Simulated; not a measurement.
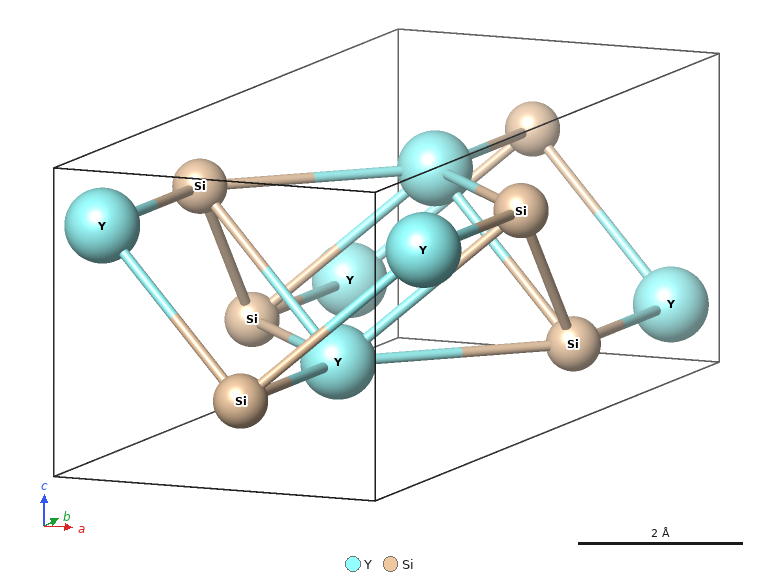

The image is a ball-and-stick drawing of a crystal, viewed slightly off an axis. The edges of the conventional unit cell are marked.

YSi, space group Cmcm (No. 63), a = 4.282 Å, b = 10.572 Å, c = 3.833 Å, α = 90.00°, β = 90.00°, γ = 90.00°. The initial geometry was a structure type filled with these elements by a generator (whether the compound takes this form wasn't checked). Earlier steps of the study may have refined or changed the cell and positions. An electronic-structure calculation with the program was run on it.

This one geometry was computed with an electronic-structure code (DFT, plane waves, PAW) at four levels of theory: PBE with spin-orbit coupling, LDA, r2SCAN and PBEsol.

> Which level gives the highest pressure at this volume, and what does that say about its equilibrium volume?

Highest: PBE with spin-orbit coupling (0.0 GPa) and r2SCAN (0.1 GPa), which points to the largest equilibrium volume. Lowest, with the smallest volume: LDA (-4.8 GPa). Levels within 0.5 GPa of each other can't be told apart.

> How does the band gap change with the level of theory?

All levels give a metal.

> Collect the results in a table.

| level | cutoff (eV) | k-mesh of the run's cell | gap (eV) | pressure (GPa) |
| --- | --- | --- | --- | --- |
| PBE with spin-orbit coupling | 420 | 10×10×8 | metal | 0.0 |
| LDA | 420 | 10×10×8 | metal | -4.8 |
| r2SCAN | 500 | 10×10×8 | metal | 0.1 |
| PBEsol | 420 | 10×10×8 | metal | -2.7 |

Gaps are taken on the k-mesh, the band path or extra points of each run.

Wall-clock times with 4 atoms in the input: PBEsol single point, 7.4 s; LDA single point, 7.7 s; r2SCAN single point, 22 s; PBE single point with spin-orbit coupling, 59 s. They ran on 2 threads of Arm Neoverse V2. Launch command: `dft run input.yaml --threads 2 --pin off --max-ram 2662MiB --backend cpu --events-out ev --progress --plain --runs-dir out`. Each time covers all that its run computed. The hosts were shared, so the times are rough. The program was a development build.
